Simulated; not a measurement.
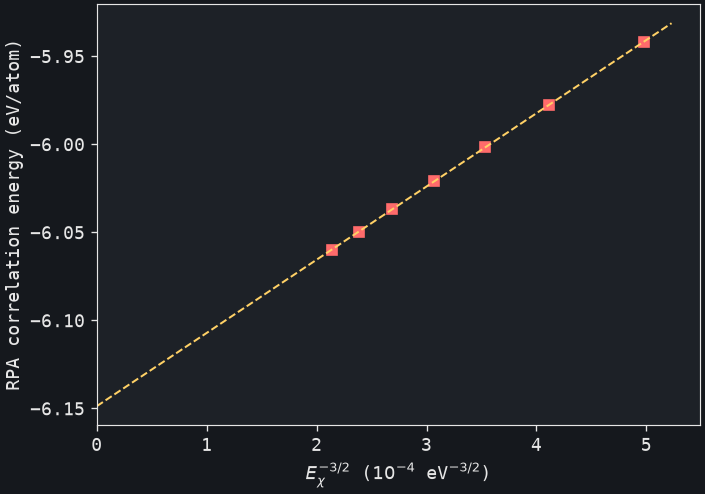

RPA correlation energy at response cutoffs from 159 to 279 eV.
Si (Fd-3m, 2 atoms in the cell); unnamed-code-dev, RPA correlation and exact exchange on PBE orbitals, hand-made PAW set; cutoff 460 eV, 258 empty bands, 4×4×4 k-mesh.

### Extrapolate to the basis limit.

About −6.15 eV per atom by a fit through all points (−6.15 from the last two alone), at the number of bands used. The largest cutoff gives −6.06, so about 88 meV per atom (1.4 %) is still missing. The error falls as the cutoff to the power −3/2, which is why the points lie on a line here.
